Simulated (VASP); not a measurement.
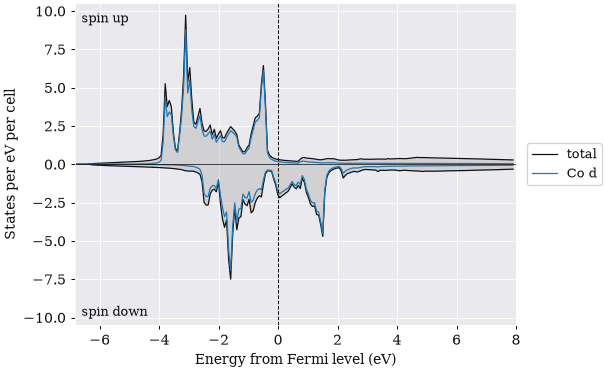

Density of states. Energies are counted from the Fermi level. The partial curves are projected inside the PAW spheres; the rest of the total lies in parts that aren't drawn and between the spheres. Spin-down states are drawn negative.

System: diamond-type Co, space group Fd-3m (No. 227), 2 atoms in the primitive cell; cubic a = 5.079 Å.

VASP; PBE, VASP PAW PBE potentials, release 64 (Co), collinear spin, typed start, no spin-orbit coupling, 12×12×12 k mesh in the self-consistent step, 520 eV cutoff, Fermi-Dirac smearing of 0.05 eV.

### What is the density of states at the Fermi level?

It is a metal. The density of states is about 2.2 per eV and cell at the Fermi level (mean within 0.1 eV) and changes fast nearby: within 0.3 eV it runs from 0.93 to 2.5 per eV and cell.

### Which states dominate at the Fermi level?

By projected weight, the states within 0.3 eV of the Fermi level are Co d almost alone (inside the spheres).

### What do the unequal spin channels mean for the moment?

The two spin channels differ: the cell has a net moment of 3.4 μB, with spin up in the majority.

The density of states was taken on a 18×18×18 mesh with the tetrahedron method. The run ends ferromagnetic, with 3.45 μB a cell. This isn't the form of Co at room conditions, which is hcp.

Run time: the VASP run behind this (2 atoms in its input) needed 2.5 min on one MPI rank of Intel Xeon 6975P-C (Granite Rapids). Command: `mpirun -np 1 vasp_std > vasp.out`. The host was shared, so the time is rough.
